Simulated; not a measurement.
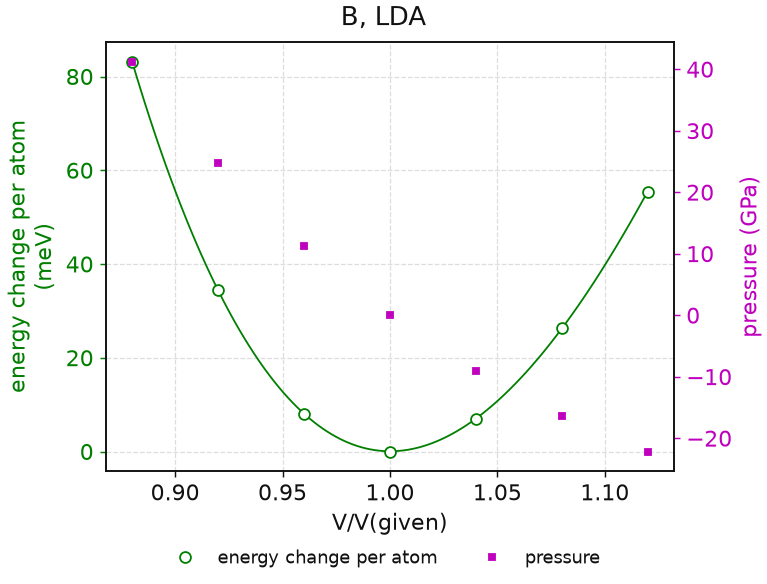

The figure shows the energy change per atom and pressure against V/V(given) for B, space group Im-3m (No. 229).

Cell as given: a = 1.976 Å, b = 1.976 Å, c = 1.976 Å, α = 109.47°, β = 109.47°, γ = 109.47°; 1 atom.

Computed with an electronic-structure code: plane-wave DFT, scalar-relativistic PAW made under PBE with cores redone for the functional, no dispersion; the given relaxed cell is scaled uniformly, energy at zero smearing counts from the unscaled cell, pressure at the given Fermi-Dirac smearing is positive in compression. Level: LDA, no spin polarisation.

```
       setting     value
   wave cutoff    420 eV
smearing width    0.1 eV
        k mesh  22×22×22
```

V(given) is 5.93 Å³/atom.

Give the values behind the plot as a table.

```
V/V(given)  energy change per atom (meV)  pressure (GPa)
      0.88                         83.17           41.26
      0.92                         34.53           24.81
      0.96                          8.10           11.24
      1.00                          0.00            0.06
      1.04                          7.05           -9.08
      1.08                         26.43          -16.40
      1.12                         55.50          -22.17
```

Time and hardware: 7 timed runs behind this needed 0.36 to 0.53 s of wall time each (median 0.48 s), on 2 threads of Intel Xeon 6975P-C (Granite Rapids). Launch command: `dft run input.yaml --threads 2 --pin off --max-ram 5120MiB --backend cpu --events-out ev --progress --plain --runs-dir out`. The hosts were shared with other jobs. The program was a development build.
